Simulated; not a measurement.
## Single-point calculation of CuO (part 3 of 3)

The same run, continued: CuO (P6₃mc, 4 atoms in the cell); DFT LDA+U+J, spin-orbit coupling, plane waves, PAW, U = 7 eV, J = 0.7 eV on Cu atom 1 d; U = 7 eV, J = 0.7 eV on Cu atom 2 d; cutoff 420 eV, 7×7×4 k-mesh, Gaussian smearing of 0.05 eV. The structure was built on a prototype by a generator; it need not be a known phase. It belongs to a series of runs on one base structure; here: natural orbitals of the symmetric run, filled by rank.

Geometry of the input (Å; fractional positions):
```
3.2880  0.0000  0.0000
-1.6440  2.8475  0.0000
0.0000  0.0000  5.3850
Cu 0.6667  0.3333  0.0000
Cu 0.3333  0.6667  0.5000
O  0.6667  0.3333  0.6252
O  0.3333  0.6667  0.1252
```

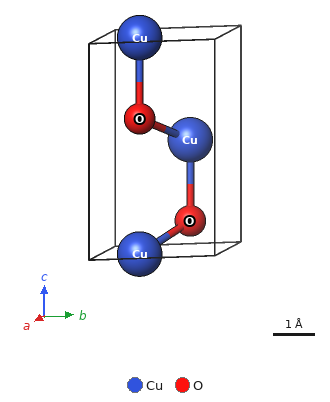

*The structure as given in the input (ball-and-stick view of the cell of the calculation, seen slightly off an axis).*

Warnings of the run: the typed occupations were not kept; the SCF threshold is looser than advised for the printed stress; the occupation matrices lower the symmetry. The cell is under a tension of 14.1 GPa at this level, so it is not at its volume of zero pressure.

Cost: a run of the calculation behind this (4 atoms in its input) needed 3.7 min of wall time on 4 threads of Arm Neoverse V1, with a peak memory of 2 GiB. The command was `dft run input.yaml --threads 4 --pin off --max-ram 6144MiB --backend cpu --events-out ev --progress --plain --runs-dir out`. The host was shared, so the time is rough. The program was a development build.
